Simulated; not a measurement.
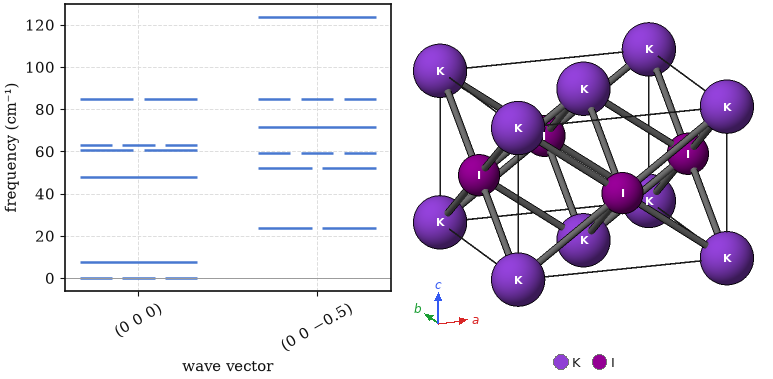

**Figure.** Phonon frequencies at several wave vectors (in fractions of the reciprocal vectors of the given cell) for KI, space group Pm-3m (No. 221) (cell built by us, not taken from a database). Imaginary frequencies are drawn as negative. The cell is drawn beside the plot.

No frequency is imaginary, so the structure is stable to these displacements at the wave vectors computed. The highest mode among the wave vectors computed lies at 123.7 cm⁻¹, at (0 0 −0.5) (at the zone centre itself the field of polar modes is left out).

Calculation: harmonic phonon frequencies at the irreducible points of a q mesh with atoms at rest in the given cell, q in fractions of the reciprocal cell vectors, no long-range term at q = 0, imaginary frequencies are negative, the first points where there are many; plane waves with PAW datasets. Level: PBE, no spin polarisation.

- wave cutoff: 420 eV
- k mesh: 4×4×6
- occupations: fixed
- pressure: 0 GPa
- phonon method: linear response
- q mesh: 1×1×2

Starting cell:
```yaml
crystal:
  lattice:
    - [6.13983, 0.00000, 0.00000]
    - [0.00000, 6.13983, 0.00000]
    - [0.00000, 0.00000, 4.34197]
  atoms:
    - { symbol: K, position: [0.00000, 0.00000, 0.00000] }
    - { symbol: K, position: [0.50000, 0.50000, 0.00000] }
    - { symbol: I, position: [0.50000, 0.00000, 0.49997] }
    - { symbol: I, position: [0.00000, 0.50000, 0.50003] }
```

Note: response not fully shown to be converged on the k mesh.

Input of the run:
```
crystal:
  lattice:
    - [6.1398288013, 0.0, 0.0]
    - [0.0, 6.1398288013, 0.0]
    - [0.0, 0.0, 4.3419660188]
  atoms:
    - { symbol: K, position: [0.0, 0.0, 0.0] }
    - { symbol: K, position: [0.5, 0.5, 0.0] }
    - { symbol: I, position: [0.5, 0.0, 0.499965532] }
    - { symbol: I, position: [0.0, 0.5, 0.500034468] }
basis:
  ecutwfc: 420
kpoints:
  mp_grid: { grid: [4, 4, 6] }
hamiltonian:
  xc: pbe
scf:
  occupations: { method: fixed }
output:
  eigenvalues: true
phonons:
  method: dfpt
  dielectric: true
  rigid_motions: translations
  eigenvectors: true
  qmesh: [1, 1, 2]
  temperatures: { t_max: 1000, t_step: 100 }
  qpath:
    path:
      - [[0.0, 0.0, 0.0], [0.49998267, 0.49998267, 0.0], [0.99996534, 0.0, 0.0], [0.0, 0.0, 0.0], [0.99996534, 0.0, 0.50003466], [0.49998267, 0.49998267, 0.0]]
      - [[0.99996534, 0.0, 0.50003466], [0.99996534, 0.0, 0.0]]
    npoints: 8
```

Command:
```bash
dft run input.yaml --threads 1 --pin off --max-ram 2048MiB --backend cpu --events-out ev --progress --plain --runs-dir out
```

Timing: the PBE phonon run behind this took 5.6 min on one thread of Arm Neoverse V1, with a peak memory of 1.2 GiB. The host was shared, and the program was a development build.
